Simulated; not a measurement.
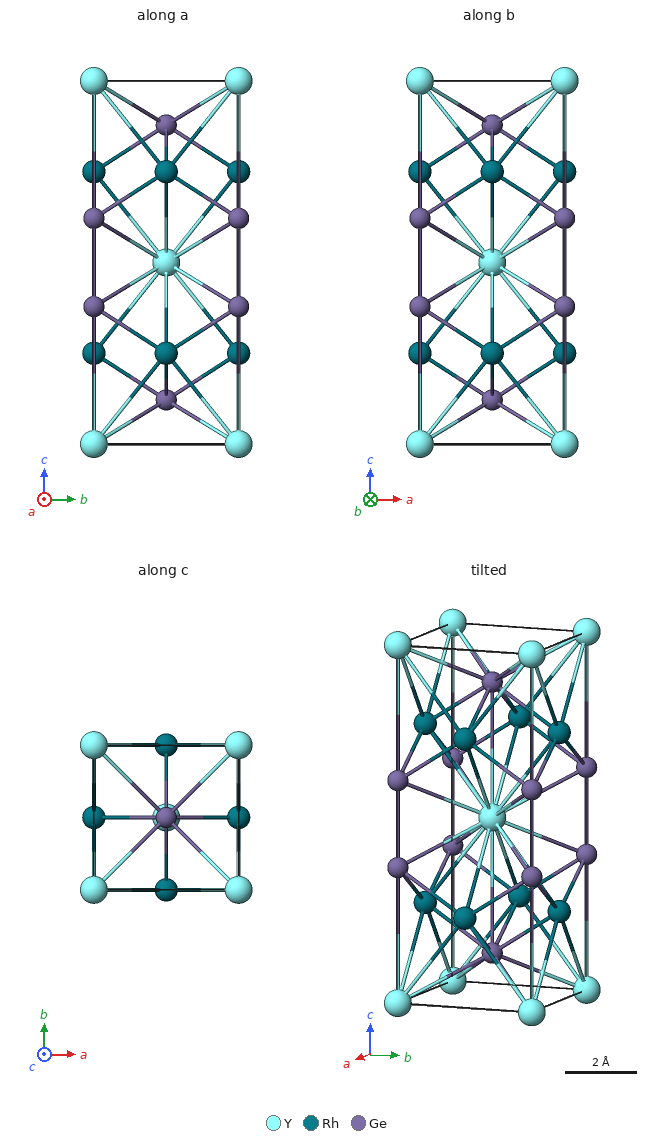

Structure drawing (ball-and-stick), viewed along the a axis, along the b axis, along the c axis and slightly off an axis. The conventional unit cell is drawn as a box.

Lattice parameters: a = 4.0915 Å, b = 4.0915 Å, c = 10.2646 Å, α = 90.000°, β = 90.000°, γ = 90.000°.

> Set out the cell and atoms as a CIF with its space group and independent sites, with free fractional coordinates to two decimals.

```cif
data_structure
_symmetry_space_group_name_H-M 'I 4/m m m'
_symmetry_Int_Tables_number 139
_cell_length_a 4.0915
_cell_length_b 4.0915
_cell_length_c 10.2646
_cell_angle_alpha 90.000
_cell_angle_beta 90.000
_cell_angle_gamma 90.000
_cell_volume 171.83
loop_
_atom_site_label
_atom_site_type_symbol
_atom_site_symmetry_multiplicity
_atom_site_Wyckoff_symbol
_atom_site_fract_x
_atom_site_fract_y
_atom_site_fract_z
_atom_site_occupancy
Y1 Y 2 a 0.00 0.00 0.00 1
Rh1 Rh 4 d 0.00 0.50 0.25 1
Ge1 Ge 4 e 0.00 0.00 0.38 1
```

Origin of the cell: a structure type known for this compound. It was relaxed at fixed volume with the program, DFT r2SCAN, scalar-relativistic, plane waves, PAW.

Run time: the r2SCAN fixed-volume relaxation behind this (5 atoms in its input) took 15 s (wall time) on 8 threads of Intel Xeon 6975P-C (Granite Rapids), with a peak memory of 1 GiB. The command was `dft run input.yaml --threads 8 --pin off --max-ram 15360MiB --backend cpu --events-out ev --progress --plain --runs-dir out`. The host was shared, and the program was a development build.
